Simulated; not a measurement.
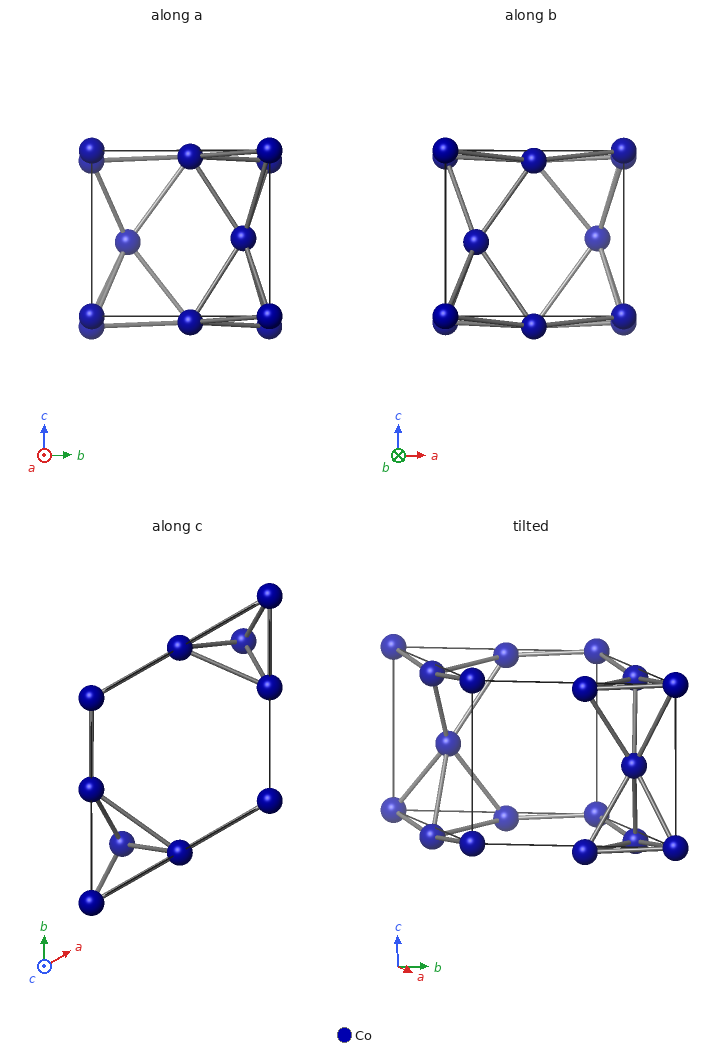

Ball-and-stick representation of a periodic structure, projected along the a axis, along the b axis, along the c axis and slightly off an axis. Thin lines show the simulation cell, with boundary atoms drawn in all their periodic places.

Lattice parameters: a = 4.873 Å, b = 4.861 Å, c = 3.933 Å, α = 89.98°, β = 90.04°, γ = 60.21°. Put a along x and b in the xy plane.

Q: Record the structure as a POSCAR file, with free fractional coordinates to two decimals.

A:
```
Co
1.0
     4.873    0.000    0.000
     2.415    4.218    0.000
    -0.003    0.003    3.933
Co
5
Direct
  0.00 0.00 0.00
  0.00 0.55 0.96
  0.50 0.00 0.94
  0.85 0.85 0.47
  0.17 0.20 0.45
```

The structure is a known structure type with an atom taken out, added or moved, with the atoms shaken; no relaxation was done. It went into a calculation with the program.

At this level of theory the cell isn't at rest (stretched, at -14 GPa and force components up to 1.5 eV/Å), so its distances can differ from those at equilibrium, the more so the softer the solid.

Timing: the run behind this (5 atoms in its input) needed 5.9 min (wall time) on 2 threads (processor not recorded). The program was a development build.
